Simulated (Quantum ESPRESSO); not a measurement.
## Run report: RbSi, projected density-of-states run (part 2 of 2)

The same run, continued: RbSi (2 atoms in the cell); Kohn-Sham DFT of a periodic cell, PW91, PseudoDojo 0.4 SR PBE stringent, no spin polarisation (Quantum ESPRESSO 7.5); cutoff 1224.51 eV, 7×7×7 k-mesh, fermi-dirac of 0.2 eV. The structure was made by swapping elements on the sites of another compound; it need not be a known phase.

Geometry of the input (Å; fractional positions):
```
3.7867  0.0000  0.0000
0.0000  3.7867  0.0000
0.0000  0.0000  4.0208
Rb 0.5000  0.5000  0.5000
Si 0.0000  0.0000  0.0000
```

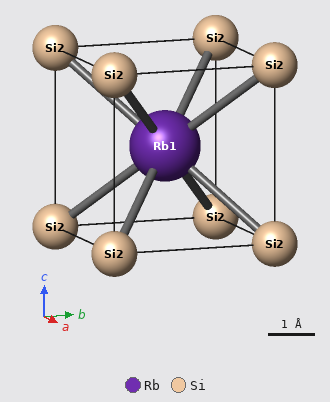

*The input geometry (ball-and-stick view of the cell of the calculation, seen slightly off an axis; atoms are numbered from 1 in the order of the input). An atom can appear more than once, as a periodic image.*

## Output, continued
```
   -20.7498  -5.5911  -4.8521  -4.7826  -0.1892   4.2200   6.3005   7.2500
    10.6929  11.7315  12.5592  13.2722

          k = 0.1429 0.4286 0.2691 (  5608 PWs)   bands (ev):

   -20.7375  -5.4879  -5.0724  -4.7575  -0.2669   4.6690   5.6888   7.2940
    10.1961  11.6662  12.1093  13.6140

          k = 0.1429 0.4286 0.4036 (  5599 PWs)   bands (ev):

   -20.7276  -5.3981  -5.2415  -4.7353  -0.3489   5.0587   5.3523   7.2936
     9.5161  11.8305  11.8518  13.3421

          k = 0.2857 0.2857 0.0000 (  5625 PWs)   bands (ev):

   -20.7513  -5.3097  -5.1500  -4.7361  -0.3983   5.1287   5.8986   7.2442
    10.5316  11.2540  11.8332  13.2020

          k = 0.2857 0.2857 0.1345 (  5612 PWs)   bands (ev):

   -20.7459  -5.2797  -5.1307  -4.8393  -0.3475   5.3070   5.7483   6.6266
    10.8081  11.6539  12.2145  12.7344

          k = 0.2857 0.2857 0.2691 (  5611 PWs)   bands (ev):

   -20.7336  -5.2197  -5.0866  -5.0483  -0.2378   5.4268   5.4349   5.9772
    11.3945  11.5076  11.5219  14.1589

          k = 0.2857 0.2857 0.4036 (  5609 PWs)   bands (ev):

   -20.7237  -5.2601  -5.1136  -5.0504  -0.1525   4.9643   5.1834   6.2393
    10.7593  11.4927  11.8911  15.2611

          k = 0.2857 0.4286 0.0000 (  5611 PWs)   bands (ev):

   -20.7320  -5.4996  -5.1312  -4.7023  -0.1937   4.6428   5.9415   7.3589
    10.0457  11.5266  11.7041  12.6736

          k = 0.2857 0.4286 0.1345 (  5614 PWs)   bands (ev):

   -20.7268  -5.4655  -5.1131  -4.7968  -0.1556   4.7125   5.6793   6.9551
    10.2449  11.4437  11.7273  13.1039

          k = 0.2857 0.4286 0.2691 (  5621 PWs)   bands (ev):

   -20.7149  -5.3861  -5.0769  -4.9940  -0.0718   4.7885   5.2011   6.2549
    10.5689  11.3883  11.8123  14.8701

          k = 0.2857 0.4286 0.4036 (  5604 PWs)   bands (ev):

   -20.7053  -5.3186  -5.1629  -5.0286  -0.0075   4.7540   4.9332   5.7775
    10.6567  11.7493  11.9902  15.4231

          k = 0.4286 0.4286 0.0000 (  5634 PWs)   bands (ev):

   -20.7133  -5.3929  -5.3640  -4.6715  -0.2439   5.2233   5.4436   7.7848
     9.0735  11.1442  11.1751  11.4761

          k = 0.4286 0.4286 0.1345 (  5621 PWs)   bands (ev):

   -20.7082  -5.3672  -5.3410  -4.7597  -0.1459   5.0837   5.2275   6.9597
     9.4168  11.3749  11.3771  12.5700

          k = 0.4286 0.4286 0.2691 (  5619 PWs)   bands (ev):

   -20.6966  -5.3079  -5.2883  -4.9497   0.1034   4.7619   4.7925   5.7071
    10.3754  11.8022  11.8558  14.5945

          k = 0.4286 0.4286 0.4036 (  5613 PWs)   bands (ev):

   -20.6873  -5.2581  -5.2449  -5.0955   0.3446   4.4806   4.5617   4.8376
    11.5459  12.0524  12.2269  16.2223

     the Fermi energy is     5.8754 ev

!    total energy              =     -62.42299458 Ry
     estimated scf accuracy    <          1.5E-10 Ry
     smearing contrib. (-TS)   =      -0.01425228 Ry
     internal energy E=F+TS    =     -62.40874230 Ry

     The total energy is F=E-TS. E is the sum of the following terms:
     one-electron contribution =      -8.90977279 Ry
     hartree contribution      =       9.13748089 Ry
     xc contribution           =     -17.04185637 Ry
     ewald contribution        =     -45.59459403 Ry

     convergence has been achieved in   7 iterations

     Forces acting on atoms (cartesian axes, Ry/au):

     atom    1 type  1   force =     0.00000000    0.00000000    0.00000000
     atom    2 type  2   force =     0.00000000    0.00000000    0.00000000

     Total force =     0.000000     Total SCF correction =     0.000000

     Computing stress (Cartesian axis) and pressure

          total   stress  (Ry/bohr**3)                   (kbar)     P=       41.49
   0.00026852   0.00000000   0.00000000           39.50        0.00        0.00
   0.00000000   0.00026852   0.00000000            0.00       39.50        0.00
   0.00000000   0.00000000   0.00030902            0.00        0.00       45.46

=------------------------------------------------------------------------------=
   JOB DONE.
=------------------------------------------------------------------------------=
```

## File pp_density.out
```
This program is part of the open-source Quantum ESPRESSO suite
     for quantum simulation of materials; please cite
         "P. Giannozzi et al., J. Phys.:Condens. Matter 21 395502 (2009);
         "P. Giannozzi et al., J. Phys.:Condens. Matter 29 465901 (2017);
         "P. Giannozzi et al., J. Chem. Phys. 152 154105 (2020);
          URL
     in publications or presentations arising from this work. More details at

     ./tmp/pwscf.save/

     IMPORTANT: XC functional enforced from input :
     Exchange-correlation= PW91
                           (   1   4   2   2   0   0   0)
     Any further DFT definition will be discarded
     Please, verify this is what you really want

     G-vector sticks info
     --------------------
     sticks:   dense  smooth     PW     G-vecs:    dense   smooth      PW
     Sum        1473    1473    421                44949    44949    6885

     Using Slab Decomposition

     Calling punch_plot, plot_num =   0
     Writing data to file  density.dat
     Reading data from file  density.dat

     Writing data to be plotted to file density.cube
     Plot Type: 3D                     Output format: Gaussian cube

=------------------------------------------------------------------------------=
   JOB DONE.
=------------------------------------------------------------------------------=
```

## File pp_elf.out
```
This program is part of the open-source Quantum ESPRESSO suite
     for quantum simulation of materials; please cite
         "P. Giannozzi et al., J. Phys.:Condens. Matter 21 395502 (2009);
         "P. Giannozzi et al., J. Phys.:Condens. Matter 29 465901 (2017);
         "P. Giannozzi et al., J. Chem. Phys. 152 154105 (2020);
          URL
     in publications or presentations arising from this work. More details at

     ./tmp/pwscf.save/

     IMPORTANT: XC functional enforced from input :
     Exchange-correlation= PW91
                           (   1   4   2   2   0   0   0)
     Any further DFT definition will be discarded
     Please, verify this is what you really want

     G-vector sticks info
     --------------------
     sticks:   dense  smooth     PW     G-vecs:    dense   smooth      PW
     Sum        1473    1473    421                44949    44949    6885

     Using Slab Decomposition

     Calling punch_plot, plot_num =   8
     Message from routine do_elf_kin:
     elf/kin + US not fully implemented
     Writing data to file  elf.dat
     Reading data from file  elf.dat

     Writing data to be plotted to file elf.cube
     Plot Type: 3D                     Output format: Gaussian cube

=------------------------------------------------------------------------------=
   JOB DONE.
=------------------------------------------------------------------------------=
```

## File nscf.out
```
This program is part of the open-source Quantum ESPRESSO suite
     for quantum simulation of materials; please cite
         "P. Giannozzi et al., J. Phys.:Condens. Matter 21 395502 (2009);
         "P. Giannozzi et al., J. Phys.:Condens. Matter 29 465901 (2017);
         "P. Giannozzi et al., J. Chem. Phys. 152 154105 (2020);
          URL
     in publications or presentations arising from this work. More details at

     IMPORTANT: XC functional enforced from input :
     Exchange-correlation= PW91
                           (   1   4   2   2   0   0   0)
     Any further DFT definition will be discarded
     Please, verify this is what you really want

     Atomic positions and unit cell read from directory:
     ./tmp/pwscf.save/

     Message from routine setup:
     using ibrav=0 with symmetry is DISCOURAGED, use correct ibrav instead
     [opt_tetra]  Optimized tetrahedron method is used.

     G-vector sticks info
     --------------------
     sticks:   dense  smooth     PW     G-vecs:    dense   smooth      PW
     Sum        1473    1473    421                44949    44949    6965

     Using Slab Decomposition

     bravais-lattice index     =            0
     lattice parameter (alat)  =       7.1559  a.u.
     unit-cell volume          =     389.0792 (a.u.)^3
     number of atoms/cell      =            2
     number of atomic types    =            2
     number of electrons       =        13.00
     number of Kohn-Sham states=           12
     kinetic-energy cutoff     =      90.0000  Ry
     charge density cutoff     =     360.0000  Ry
     Exchange-correlation= PW91
                           (   1   4   2   2   0   0   0)

     celldm(1)=   7.155867  celldm(2)=   0.000000  celldm(3)=   0.000000
     celldm(4)=   0.000000  celldm(5)=   0.000000  celldm(6)=   0.000000

     crystal axes: (cart. coord. in units of alat)
               a(1) = (   1.000000   0.000000   0.000000 )
               a(2) = (   0.000000   1.000000   0.000000 )
               a(3) = (   0.000000   0.000000   1.061821 )

     reciprocal axes: (cart. coord. in units 2 pi/alat)
               b(1) = (  1.000000  0.000000  0.000000 )
               b(2) = (  0.000000  1.000000  0.000000 )
               b(3) = (  0.000000  0.000000  0.941779 )

     PseudoPot. # 1 for Rb read from file:
     Rb.upf
     Pseudo is Norm-conserving + core correction, Zval =  9.0
     Generated using ONCVPSP code by D. R. Hamann
     Using radial grid of 2296 points,  7 beta functions with:
                l(1) =   0
                l(2) =   0
                l(3) =   1
                l(4) =   1
                l(5) =   2
                l(6) =   2
                l(7) =   3

     PseudoPot. # 2 for Si read from file:
     Si.upf
     Pseudo is Norm-conserving + core correction, Zval =  4.0
     Generated using ONCVPSP code by D. R. Hamann
     Using radial grid of 1510 points,  6 beta functions with:
                l(1) =   0
                l(2) =   0
                l(3) =   1
                l(4) =   1
                l(5) =   2
                l(6) =   2

     atomic species   valence    mass     pseudopotential
     Rb                9.00    85.46780     Rb( 1.00)
     Si                4.00    28.08500     Si( 1.00)

     16 Sym. Ops., with inversion, found

   Cartesian axes

     site n.     atom                  positions (alat units)
         1        Rb     tau(   1) = (   0.5000000   0.5000000   0.5309103  )
         2        Si     tau(   2) = (   0.0000000   0.0000000   0.0000000  )

     number of k points=   126 (tetrahedron method)

     Number of k-points >= 100: set verbosity='high' to print them.

     Dense  grid:    44949 G-vectors     FFT dimensions: (  45,  45,  45)

     The potential is recalculated from file :
     ./tmp/pwscf.save/charge-density

     Starting wfcs are    9 randomized atomic wfcs +    3 random wfcs

     Band Structure Calculation
     Davidson diagonalization with overlap

     ethr =  7.69E-11,  avg # of iterations = 45.4

     End of band structure calculation

     Number of k-points >= 100: set verbosity='high' to print the bands.

     the Fermi energy is     5.8639 ev
     (compare with:     5.8754 eV, computed in scf)

=------------------------------------------------------------------------------=
   JOB DONE.
=------------------------------------------------------------------------------=
```

## File projwfc.out
```
This program is part of the open-source Quantum ESPRESSO suite
     for quantum simulation of materials; please cite
         "P. Giannozzi et al., J. Phys.:Condens. Matter 21 395502 (2009);
         "P. Giannozzi et al., J. Phys.:Condens. Matter 29 465901 (2017);
         "P. Giannozzi et al., J. Chem. Phys. 152 154105 (2020);
          URL
     in publications or presentations arising from this work. More details at

     ./tmp/pwscf.save/

     IMPORTANT: XC functional enforced from input :
     Exchange-correlation= PW91
                           (   1   4   2   2   0   0   0)
     Any further DFT definition will be discarded
     Please, verify this is what you really want

     G-vector sticks info
     --------------------
     sticks:   dense  smooth     PW     G-vecs:    dense   smooth      PW
     Sum        1473    1473    421                44949    44949    6965

     Using Slab Decomposition

     Optimized tetrahedron method (read from file)
     [opt_tetra]  Optimized tetrahedron method is used.

     Calling projwave ....

  Problem Sizes
  natomwfc =            9
  nbnd     =           12
  nkstot   =          126
  npwx     =         5642
  nkb      =           43

     Atomic states used for projection
     (read from pseudopotential files):

     state #   1: atom   1 (Rb ), wfc  1 (l=0 m= 1)
     state #   2: atom   1 (Rb ), wfc  2 (l=1 m= 1)
     state #   3: atom   1 (Rb ), wfc  2 (l=1 m= 2)
     state #   4: atom   1 (Rb ), wfc  2 (l=1 m= 3)
     state #   5: atom   1 (Rb ), wfc  3 (l=0 m= 1)
     state #   6: atom   2 (Si ), wfc  1 (l=0 m= 1)
     state #   7: atom   2 (Si ), wfc  2 (l=1 m= 1)
     state #   8: atom   2 (Si ), wfc  2 (l=1 m= 2)
     state #   9: atom   2 (Si ), wfc  2 (l=1 m= 3)

[... projections at each k point ...]
Lowdin Charges:

     Atom #   1: total charge =   8.2881, s =  2.3473,
     Atom #   1: total charge =   8.2881, p =  5.9408, pz=  1.9800, px=  1.9804, py=  1.9804,
     Atom #   2: total charge =   4.6118, s =  1.7528,
     Atom #   2: total charge =   4.6118, p =  2.8590, pz=  0.9760, px=  0.9415, py=  0.9415,
     Spilling Parameter:   0.0077

=------------------------------------------------------------------------------=
   JOB DONE.
=------------------------------------------------------------------------------=
```

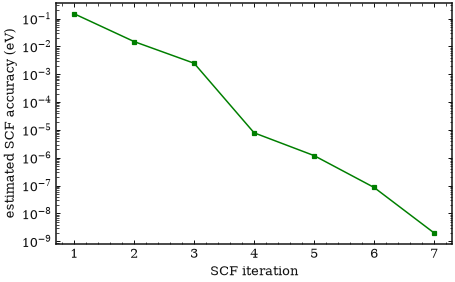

*Convergence of the self-consistent field: estimated SCF accuracy against the iteration.*

The field takes 7 iterations in all.

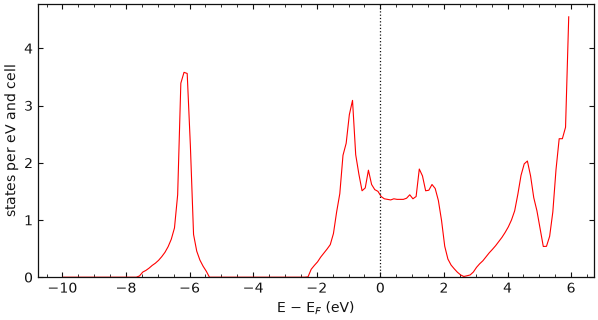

*Density of states from the levels on the mesh of the run, whose fine structure reflects that mesh, with energies from the Fermi level of the run.*

At the top of the window the curve may fall because the computed bands end.

## Results in brief

```json
{"quantity": "outcome", "value": "converged"}
{"quantity": "space group (tolerance 0.01 Å)", "value": "P4/mmm (123)"}
{"quantity": "electrons treated", "value": "13"}
{"quantity": "free energy", "value": "−849.3081 eV"}
{"quantity": "Fermi energy", "value": "5.875 eV"}
{"quantity": "gap on the k-point mesh", "value": "none (metallic)"}
{"quantity": "pressure", "value": "4.15 GPa"}
{"quantity": "largest force (length of the vector)", "value": "under 0.001 eV/Å"}
{"quantity": "wall time", "value": "72 s"}
{"quantity": "peak memory", "value": "0.18 GiB"}
```

## Remarks

Further notes kept with the run: potentials made for another functional. Points of doubt noted for this run: potentials made for another functional.

Hardware used: one thread of Intel Xeon 6975P-C (Granite Rapids). The host was shared with other jobs.
